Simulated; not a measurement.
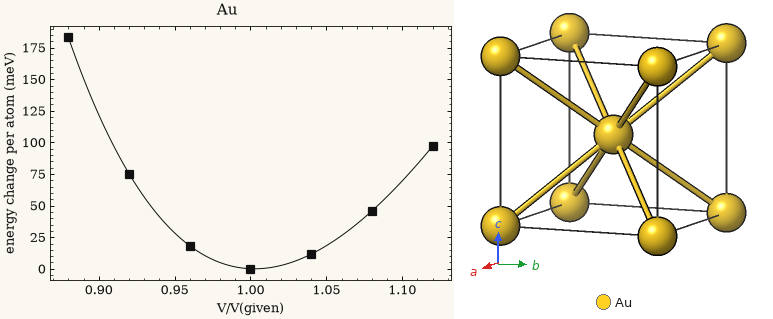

The figure shows the energy change per atom against V/V(given) for Au, space group Im-3m (No. 229). The conventional cell is drawn beside the plot.

The given structure:
```
CELL_PARAMETERS angstrom
-1.62089 1.62089 1.62089
1.62089 -1.62089 1.62089
1.62089 1.62089 -1.62089
ATOMIC_POSITIONS crystal
Au 0.00000 0.00000 0.00000
```

How it was computed, with an electronic-structure code: plane-wave DFT, scalar-relativistic PAW made under PBE with cores redone for the functional, no dispersion; the given relaxed cell is scaled uniformly, energy at zero smearing counts from the unscaled cell, pressure at the given Fermi-Dirac smearing is positive in compression. Level: PBEsol, no spin polarisation.

```tsv
setting	value
wave cutoff	420 eV
smearing width	0.1 eV
k mesh	15×15×15
```

V(given) is 17.03 Å³/atom.

This calculation gives: equilibrium volume 17.08 Å³/atom and bulk modulus 171 GPa.

Now the level changes from PBEsol to RPBE, each curve being scaled from that level's own relaxed cell. How do these quantities change?

The equilibrium volume rises from 17.08 to 18.61 Å³/atom (+9.0 %) and the bulk modulus falls from 171 to 117 GPa (−32 %).

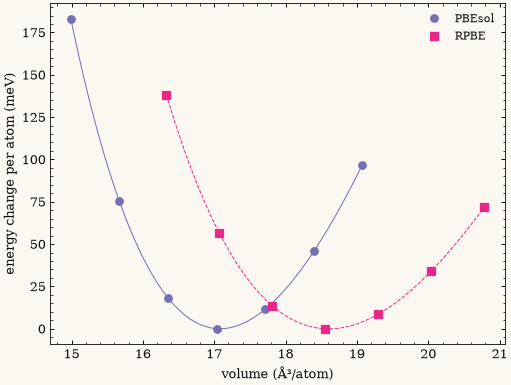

The two results together.

V0 and the bulk modulus come from third-order Birch–Murnaghan fits.

Wall times: PBEsol equation of state (7 runs), 0.79 to 1.1 s each on 2 threads of Arm Neoverse V2; RPBE equation of state (7 runs), 0.76 to 1.1 s each on 2 threads (processor not recorded). This isn't a like-for-like benchmark. Some hosts were shared, and the program was a development build.
